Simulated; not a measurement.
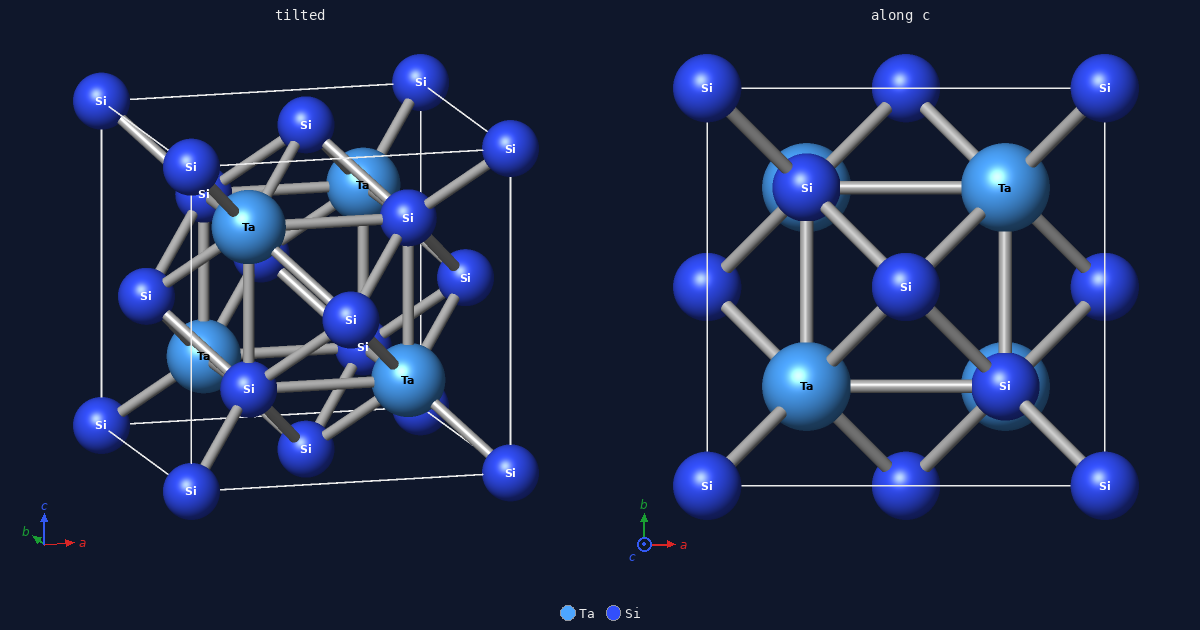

The crystal in a ball-and-stick representation, seen slightly off an axis and along the c axis. One conventional unit cell is framed, with atoms on its boundary repeated. Cell: a = 5.91 Å, b = 5.91 Å, c = 5.91 Å, α = 90.00°, β = 90.00°, γ = 90.00°.

The model was built from a random cell made by a generator, so it need not be a real form of the compound. Earlier steps of the study may have refined or changed the cell and positions. It was the input of a calculation with the program.

Explain the picture.

Formula: TaSi$_{2}$. It belongs to space group F-43m (No. 216) and has a face-centred cubic lattice. In the cell are 4 Ta, 8 Si, which makes 4 formula units. Taking every contact within bonding distance, one finds Ta 10 and Si 8 to 10 (mean 9.0).

Theory: DFT PBE, scalar-relativistic, plane waves, PAW. Numerical settings: a basis cut at 420 eV, k-points about 0.13 Å⁻¹ apart, Gaussian smearing of 0.1 eV, no spin polarisation.

Is it conducting or gapped at this level?

No gap: in this calculation bands cross the Fermi level.

What Bader charges do the atoms carry?

Ta +0.77 e; Si -0.61 to -0.16 e.

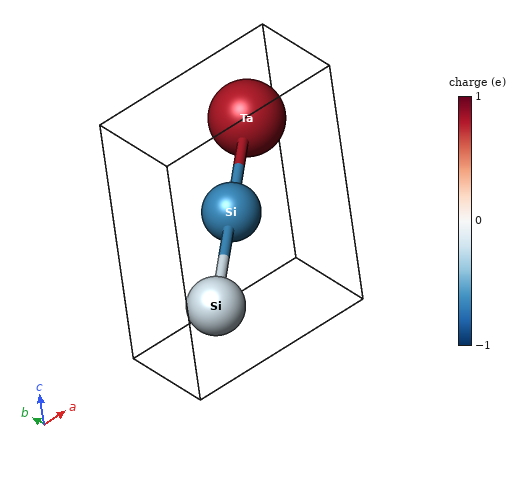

The atoms coloured by those charges. The run's cell of 3 atoms is drawn, so axes and origin can differ from the first picture.

Is the structure in equilibrium?

Yes. All forces vanish to within 0.01 eV/Å. The pressure is 0.0 GPa, close to zero.

The PBE single point behind this (3 atoms in its input) took 28 s (wall time) on one thread of Intel Xeon 6975P-C (Granite Rapids), with a peak memory of 0.47 GiB. Command: `dft run input.yaml --threads 1 --pin off --max-ram 2560MiB --backend cpu --events-out ev --progress --plain --runs-dir out`. The host was shared, and the program was a development build.
